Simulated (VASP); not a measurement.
This input was run:

INCAR:
```
ENCUT = 450.000000
ENCUTGW = 220.000000
SIGMA = 0.010000
EDIFF = 1.00e-07
ALGO = EVGW0
GGA = PE
PREC = Accurate
PRECFOCK = Fast
ISMEAR = 0
ISTART = 1
NBANDS = 468
NELM = 120
NOMEGA = 64
NBANDSGW = 16
LASPH = .TRUE.
LCHARG = .FALSE.
LWAVE = .FALSE.
LREAL = .FALSE.
NELMGW = 1
ENCUTGWSOFT = 220
```

KPOINTS:
```
KPOINTS created by Atomic Simulation Environment
0
Gamma
4 4 4
0 0 0
```

POSCAR:
```
K  Cl
 1.0000000000000000
     0.0000000000000000    3.1448483195468158    3.1448483195468158
     3.1448483195468158    0.0000000000000000    3.1448483195468158
     3.1448483195468158    3.1448483195468158    0.0000000000000000
 K   Cl
   1   1
Cartesian
 -0.0000000000000000 -0.0000000000000000 -0.0000000000000000
  3.1448483195468158  3.1448483195468158  3.1448483195468158
```

Run as:
```bash
mpirun -np 1 vasp_std
```

System: KCl, space group Fm-3m (No. 225), 2 atoms in the cell, rocksalt type.

Level of theory: G0W0 on PBE, plane waves, PAW, 4×4×4 k mesh, Gaussian smearing of 0.01 eV; code VASP 6.6.1.

What do the quasiparticle corrections do to the gap?

The gap on the mesh goes from 5.19 eV in PBE to 8.11 eV, an opening of 2.92 eV. The valence top moves by −2.27 eV and the conduction bottom by +0.64 eV. A rigid shift does poorly: within 3 eV of the edges the corrections spread by 0.1 eV among the filled and 0.6 eV among the empty levels.

These values hold for 460 empty bands and a screening cutoff of 220 eV on this mesh, not for the basis limit.

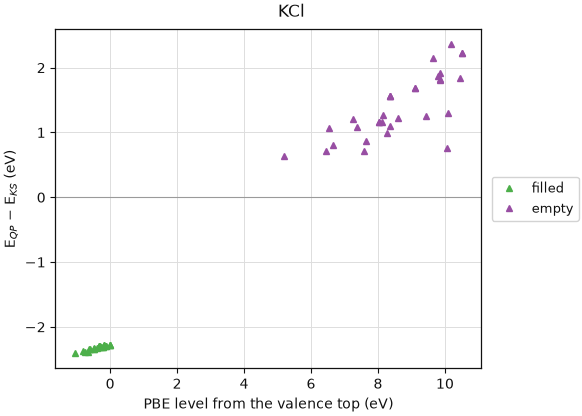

Quasiparticle corrections against the Kohn-Sham levels, at the k points for which they were computed.

Run time: the VASP run behind this (2 atoms in its input) took 19 min of wall time on one MPI rank of Intel Xeon Platinum 8488C. The host was shared, so the time is rough.
